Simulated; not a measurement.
System: wurtzite CdO, space group P6_3mc, 4 atoms in the cell, relaxed with r2SCAN; unstrained, a = 3.650 Å, c = 5.635 Å (hexagonal axes). The cell is strained along x with the other two lengths held, and the atoms are relaxed again with r2SCAN. Points keep the names of the unstrained cell; those that the strain makes unlike carry their reduced coordinates. Computed with an electronic-structure code: r2SCAN, built-in PAW set, no spin polarisation, no spin-orbit coupling, 12×12×4 k mesh, 500 eV cutoff, Fermi-Dirac smearing of 0.02 eV.

At 0 % the lowest conduction levels at the points plotted lie 0.18 eV (Γ), 2.71 eV (A), 4.90 eV (M (0 ½ 0)) and 4.90 eV (M (½ ½ 0)/(½ 0 0)) above the valence top at Γ.

### How does each level move from −5 % to +5.81 %?

Γ goes from 0.11 through a maximum of 0.18 eV near 0 % to 0.14 eV, A goes from 2.66 through a maximum of 2.71 eV near 0 % to 2.66 eV, M (0 ½ 0) falls by 0.48 eV and M (½ ½ 0)/(½ 0 0) falls by 0.37 eV. Unstrained, the M points are equivalent. At +5.81 % the lowest conduction level is 4.57 eV at M (0 ½ 0) and 4.65 eV at M (½ ½ 0)/(½ 0 0) above the valence top, a splitting of 0.08 eV, or 14 meV for each 1 % of strain on average. The lowest is the one at Γ, over the whole range, so among these points the gap stays direct.

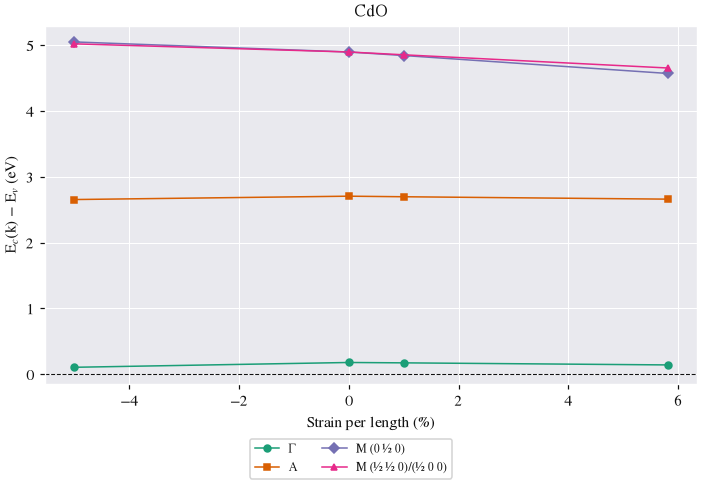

Lowest conduction level at each named k point, counted from the valence-band top at Γ.

| strain | Γ (eV) | A (eV) | M (0 ½ 0) (eV) | M (½ ½ 0)/(½ 0 0) (eV) |
| --- | --- | --- | --- | --- |
| −5 % | 0.11 | 2.66 | 5.05 | 5.02 |
| 0 % | 0.18 | 2.71 | 4.90 | 4.90 |
| +1 % | 0.17 | 2.70 | 4.84 | 4.85 |
| +5.81 % | 0.14 | 2.66 | 4.57 | 4.65 |

The strain splits the twofold valence top at Γ, and levels count from its highest part. The PAW data sets were made with another functional. LDA, GGA and most meta-GGA functionals understate gaps. The usual form of CdO is rocksalt.

Run times: 4 timed runs behind this (r2SCAN single point; inputs of 4 atoms) needed 15 to 32 s of wall time each, on 2 to 4 threads of Arm Neoverse N1 (where recorded). Launch command of the longest: `dft run input.yaml --threads 2 --pin off --max-ram 2211MiB --backend cpu --events-out ev --progress --plain --runs-dir out`. Some hosts were shared with other jobs. The program was a development build.
